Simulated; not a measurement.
# Single-point calculation, with input and output: NaYbSe2 (part 1 of 3)

The run: single-point calculation of NaYbSe2 (R-3m, 4 atoms in the cell). Method and program: DFT LDA, spin-orbit coupling, plane waves, PAW.

The structure was built on a prototype by a generator; it need not be a known phase. It belongs to a series of runs on one base structure; here: natural orbitals of the symmetric run, filled by rank.

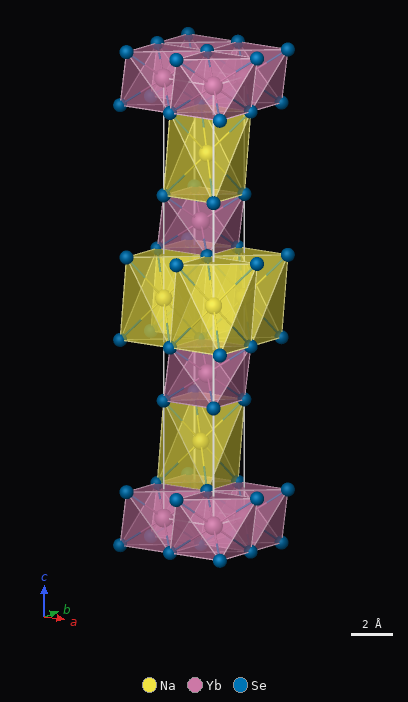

The structure (polyhedral view of the cell 3 times as large as that of the calculation, set on its symmetry axes, seen slightly off an axis; polyhedra are completed across the faces of the cell).

Results in brief

```tsv
quantity	value
outcome	converged
space group (tolerance 0.01 Å)	R-3m (166)
electrons treated	65
free energy	−25815.2409 eV
Fermi energy	7.784 eV
gap on the k-point mesh	none (metallic)
net moment of the cell	0.35 μB
integrated absolute moment	0.40 μB
pressure	1.35 GPa
largest force (length of the vector)	1.216 eV/Å
hardware	4 threads of Arm Neoverse V1, 24 GiB of memory available, shared host
wall time	1.9 min (CPU time 7.6 min)
peak memory	1.3 GiB
```

Warnings of the run: the typed occupations were not kept; the SCF threshold is looser than advised for the printed stress.

Input
```yaml
crystal:
  lattice:
    - [1.98718156, 1.14729981, 7.21422737]
    - [-1.98718156, 1.14729981, 7.21422737]
    - [0.0, -2.29459962, 7.21422737]
  atoms:
    - { symbol: Na, position: [0.5, 0.5, 0.5] }
    - { symbol: Yb, position: [0.0, 0.0, 0.0], spin: 1.0, spin_axis: [0.0, 0.0, 1.0] }
    - { symbol: Se, position: [0.2667, 0.2667, 0.2667] }
    - { symbol: Se, position: [0.7333, 0.7333, 0.7333] }
basis:
  ecutwfc: 420
  ecutrho_ratio: 4
kpoints:
  mp_grid: { grid: [6, 6, 6] }
hamiltonian:
  xc: lda
  hubbard:
    sites:
      - { site: 1, l: f, u_eff: 0.0, starting_ns: [{ occupation_matrix: s1 }] }
    occupation_matrices:
      s1:
        spinor_matrix:
          - [[0.97, 0.0], [0.0, 0.0], [0.0, 0.0], [0.0, 0.0], [0.0, 0.0], [0.0, 0.0], [0.0, 0.0], [0.0, 0.0], [0.0, 0.0], [0.0, 0.0], [0.0, 0.0], [0.0, 0.0], [0.0, 0.0], [0.0, 0.0]]
          - [[0.0, 0.0], [0.97, 0.0], [0.0, 0.0], [0.0, 0.0], [0.0, 0.0], [0.0, 0.0], [0.0, 0.0], [0.0, 0.0], [0.0, 0.0], [0.0, 0.0], [0.0, 0.0], [0.0, 0.0], [0.0, 0.0], [0.0, 0.0]]
          - [[0.0, 0.0], [0.0, 0.0], [0.97, 0.0], [0.0, 0.0], [0.0, 0.0], [0.0, 0.0], [0.0, 0.0], [0.0, 0.0], [0.0, 0.0], [0.0, 0.0], [0.0, 0.0], [0.0, 0.0], [0.0, 0.0], [0.0, 0.0]]
          - [[0.0, 0.0], [0.0, 0.0], [0.0, 0.0], [0.97, 0.0], [0.0, 0.0], [0.0, 0.0], [0.0, 0.0], [0.0, 0.0], [0.0, 0.0], [0.0, 0.0], [0.0, 0.0], [0.0, 0.0], [0.0, 0.0], [0.0, 0.0]]
          - [[0.0, 0.0], [0.0, 0.0], [0.0, 0.0], [0.0, 0.0], [0.97, 0.0], [0.0, 0.0], [0.0, 0.0], [0.0, 0.0], [0.0, 0.0], [0.0, 0.0], [0.0, 0.0], [0.0, 0.0], [0.0, 0.0], [0.0, 0.0]]
          - [[0.0, 0.0], [0.0, 0.0], [0.0, 0.0], [0.0, 0.0], [0.0, 0.0], [0.97, 0.0], [0.0, 0.0], [0.0, 0.0], [0.0, 0.0], [0.0, 0.0], [0.0, 0.0], [0.0, 0.0], [0.0, 0.0], [0.0, 0.0]]
          - [[0.0, 0.0], [0.0, 0.0], [0.0, 0.0], [0.0, 0.0], [0.0, 0.0], [0.0, 0.0], [0.97, 0.0], [0.0, 0.0], [0.0, 0.0], [0.0, 0.0], [0.0, 0.0], [0.0, 0.0], [0.0, 0.0], [0.0, 0.0]]
          - [[0.0, 0.0], [0.0, 0.0], [0.0, 0.0], [0.0, 0.0], [0.0, 0.0], [0.0, 0.0], [0.0, 0.0], [0.63784, 0.0], [0.0, 0.0], [0.0, 0.0], [0.0, 0.0], [0.0, 0.0], [0.0, 0.26865], [-0.36476, 0.0]]
          - [[0.0, 0.0], [0.0, 0.0], [0.0, 0.0], [0.0, 0.0], [0.0, 0.0], [0.0, 0.0], [0.0, 0.0], [0.0, 0.0], [0.97, 0.0], [0.0, 0.0], [0.0, 0.0], [0.0, 0.0], [0.0, 0.0], [0.0, 0.0]]
          - [[0.0, 0.0], [0.0, 0.0], [0.0, 0.0], [0.0, 0.0], [0.0, 0.0], [0.0, 0.0], [0.0, 0.0], [0.0, 0.0], [0.0, 0.0], [0.97, 0.0], [0.0, 0.0], [0.0, 0.0], [0.0, 0.0], [0.0, 0.0]]
          - [[0.0, 0.0], [0.0, 0.0], [0.0, 0.0], [0.0, 0.0], [0.0, 0.0], [0.0, 0.0], [0.0, 0.0], [0.0, 0.0], [0.0, 0.0], [0.0, 0.0], [0.97, 0.0], [0.0, 0.0], [0.0, 0.0], [0.0, 0.0]]
          - [[0.0, 0.0], [0.0, 0.0], [0.0, 0.0], [0.0, 0.0], [0.0, 0.0], [0.0, 0.0], [0.0, 0.0], [0.0, 0.0], [0.0, 0.0], [0.0, 0.0], [0.0, 0.0], [0.97, 0.0], [0.0, 0.0], [0.0, 0.0]]
          - [[0.0, 0.0], [0.0, 0.0], [0.0, 0.0], [0.0, 0.0], [0.0, 0.0], [0.0, 0.0], [0.0, 0.0], [0.0, -0.26865], [0.0, 0.0], [0.0, 0.0], [0.0, 0.0], [0.0, 0.0], [0.75272, 0.0], [0.0, -0.29502]]
          - [[0.0, 0.0], [0.0, 0.0], [0.0, 0.0], [0.0, 0.0], [0.0, 0.0], [0.0, 0.0], [0.0, 0.0], [-0.36476, 0.0], [0.0, 0.0], [0.0, 0.0], [0.0, 0.0], [0.0, 0.0], [0.0, 0.29502], [0.56944, 0.0]]
    ns_hold: { iters: 10 }
scf:
  occupations: { method: gaussian, width: 0.05 }
  lower_state_search: "off"
  max_iter: 150
output:
  forces: true
  stress: true
  eigenvalues: true
  populations: true
  hubbard: { sites: [{ site: 1, l: f }] }
  write_density: true
  write_potential: true
  elf: true
  volumetric_format: npy
magnetization:
  noncollinear: true
  spin_orbit: true
```

Command:
```bash
dft run input.yaml --threads 4 --pin off --max-ram 6144MiB --backend cpu --events-out ev --progress --plain --runs-dir out
```

Output
```
Warning: output.stress: scf.convergence.dr2_threshold = 1e-7 eV (the SCF's general default) is looser than the 4e-10 eV advised for a printed stress (1e-10 eV for each atom of the cell: 4). What an SCF threshold leaves in a stress goes as its square root, and in the free energy as the threshold itself, and one threshold admits the most on a small cell: of the crystals measured, under no hybrid functional and no lock of the moments, on runs that ended without the residual-converged pass, on stresses that held no estimate of that error, the worst erred by over 100 MPa in a component at 1e-7 eV an atom and by under 5 at 1e-10. Set scf.convergence.dr2_threshold to 4e-10 eV or tighter. The threshold is an SCF's pass mark: one that does not reach it within its budget of iterations ends unconverged, or closes short of it on a stop that the run arms, and scf.convergence.dr2_threshold's page says what that costs each kind of run
basis.fft_grid_basis auto: the FFT boxes are laid along the combinations [[1, -1, 0], [0, 1, 0], [0, -1, 1]] of the cell's own vectors, 3.974, 7.570 and 3.974 Å long. The dense box has 27×54×27 points. Along the cell's own vectors, as sized, it would have 54×54×54, 4.00 times as many. Of the 6 symmetry operations that the crystal satisfies within crystal.symmetry.tolerance (time reversal apart; of a slab, those that keep its plane) the dense box along the cell's own vectors carries 6, and the one as laid loses 4 of those. basis.fft_grid_basis: typed keeps the cell's own vectors: state it where this run's energies or levels are differenced outside the engine with another run's, or held beside a run that keeps those vectors. Those combinations have planes normal to reciprocal vector 3, as the cell's own vectors have. Each planar average written beside output.write_density, output.write_potential has a row for each plane of the box: 27. The volumetric files lie along those combinations, not along the cell's own vectors: a cube or XSF file states them, and fields.json those of NumPy files.
Na: projections on atomic orbitals take those of the free atom [He] 2s2 2p6 3s1, of charge +0.00 (hamiltonian.pseudopotentials.projection_atoms); the dataset's partial waves leave at most 1.9e-11 of an orbital's norm unspanned inside its sphere
Yb: projections on atomic orbitals take those of the free atom [Kr 4d10] 4f14 5s2 5p6 5d0 6s2, of charge +0.00 (hamiltonian.pseudopotentials.projection_atoms); the dataset's partial waves leave at most 1.3e-4 of an orbital's norm unspanned inside its sphere
Se: projections on atomic orbitals take those of the free atom [Ar] 3d10 4s2 4p4, of charge +0.00 (hamiltonian.pseudopotentials.projection_atoms); the dataset's partial waves leave at most 1.8e-9 of an orbital's norm unspanned inside its sphere
Engine: dft, aarch64-unknown-linux-gnu
Pseudopotentials: kind: paw_fr
Pseudopotential: Na, paw_fr, valence charge 9, recommended cutoff 420 eV (normal), Na.paw#standard-fr
Pseudopotential: Yb, paw_fr, valence charge 24, recommended cutoff 420 eV (normal), Yb.paw#standard-fr
Pseudopotential: Se, paw_fr, valence charge 16, recommended cutoff 420 eV (normal), Se.paw#standard-fr
Functional definition: SPW92
  exchange = slater_x
  correlation = pw_c
Crystal: 4 atoms, lattice volume = 98.686 Å³
Basis set: ecut = 420 eV, 1975 PW (Γ), FFT grids on a1−a2, a2, −a2+a3
Bands: 78, of which v1, the nominal top of the filled ones, is band 65 counted from 1 (64 counted from 0)
Symmetry: 6 space group operations + 6 with time reversal
Magnetic group: BNS 166.101 (UNI 1331), of the structure as read, at distance tolerance 4.6e-5 Å
k-points: 32 of 216 (time reversal used)
Projection manifold: j_resolved (fully-relativistic pseudo-atomic orbitals)
Non-local potential: Na, projectors of the file, l = 0: 3, l = 1: 4, l = 2: 2
Non-local potential: Yb, projectors of the file, l = 0: 3, l = 1: 4, l = 2: 4, l = 3: 6
Non-local potential: Se, projectors of the file, l = 0: 2, l = 1: 4, l = 2: 6, l = 3: 2
PAW form: soft (Blöchl's): semilocal exchange-correlation on the pseudo side does not see the compensation charge
PAW frozen core: Na, regenerated for the run's functional, and the local potential with it (the file was generated under x = pbe(κ = 0.804, μ = 0.2195149727645171), c = pbe(β = 0.06672455060314922))
PAW frozen core: Yb, regenerated for the run's functional, and the local potential with it (the file was generated under x = pbe(κ = 0.804, μ = 0.2195149727645171), c = pbe(β = 0.06672455060314922))
PAW frozen core: Se, regenerated for the run's functional, and the local potential with it (the file was generated under x = pbe(κ = 0.804, μ = 0.2195149727645171), c = pbe(β = 0.06672455060314922))
PAW one-centre angular grid: Na, 110 points (default); XC on 64 Gauss nodes
PAW one-centre angular grid: Yb, 590 points (default); XC on 64 Gauss nodes
PAW one-centre angular grid: Se, 590 points (default); XC on 64 Gauss nodes
Initial density: superposition of atomic densities (chi_scale 0.1, normalization cell, long waves kept (reshape's long-wave potential 0.19 eV rms))
Starting moments: Σ|m| = 1 μB on 1 of 4 sites
Initial wavefunctions: pseudopotential atomic-orbital guess
Functional: x = slater, c = lda
```
